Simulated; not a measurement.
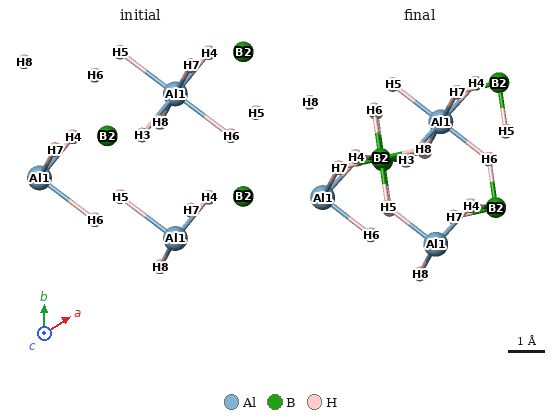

The structure of crystalline AlBH₆ (built on the CuSnF6-2 type type) before (left) and after (right) a relaxation, at one scale.

Style: ball-and-stick. Shown: the atoms within 4.2 Å of the atom that moves most (axes of the cell of the calculation), along the c axis.

All numbers below come from an electronic-structure code, DFT, PBEsol, plane waves, PAW. (plane-wave cutoff 420 eV; k-point mesh 6 × 6 × 6; occupations fermi dirac; smearing width 0.03 eV; no spin polarisation; cell and atoms relaxed; force threshold 0.01 eV/Å; at most 120 steps)

> Describe what moved and what it gained.

After 8 accepted moves (10 points after the start) the energy has fallen by 424 meV per atom. Largest force component: 1.2 eV/Å at the start, 0.0013 eV/Å at the end. Pressure: −16.86 GPa at the start and −0.02 GPa at the end. At 2 points the geometry stayed and the basis and grid were re-selected for the new cell (energy shift of 1.6 meV per atom at most each time). The largest moves relative to the cell, 0.21 Å, are those of H3, H4, H7 and H8. H3 goes roughly along [−1 0 1]. Al and B stay in place. Cell: a 4.556 → 4.004 Å (−12.1 %), b 4.603 → 4.005 Å (−13.0 %), c 4.928 → 4.256 Å (−13.6 %), α 63.6° → 61.9°, β 89.8° → 90.0°, γ 61.8° → 60.0°. Volume −37.0 %. Among the contacts that change: B2–H3 1.828 → 1.405 Å, B2–H5 1.779 → 1.404 Å, Al1–H5 1.991 → 1.744 Å, Al1–H3 1.766 → 1.744 Å. New near contacts form, among them: B2–H3 (1.83 → 1.40 Å), B2–H4 (1.83 → 1.40 Å), B2–H5 (1.78 → 1.40 Å), B2–H6 (1.78 → 1.40 Å). The space group (tolerance 0.01 Å) goes from P-1 (No. 2) to R-3 (No. 148). The run took 17 s on 4 threads of Arm Neoverse V1, on a shared host, peak memory 0.44 GiB.
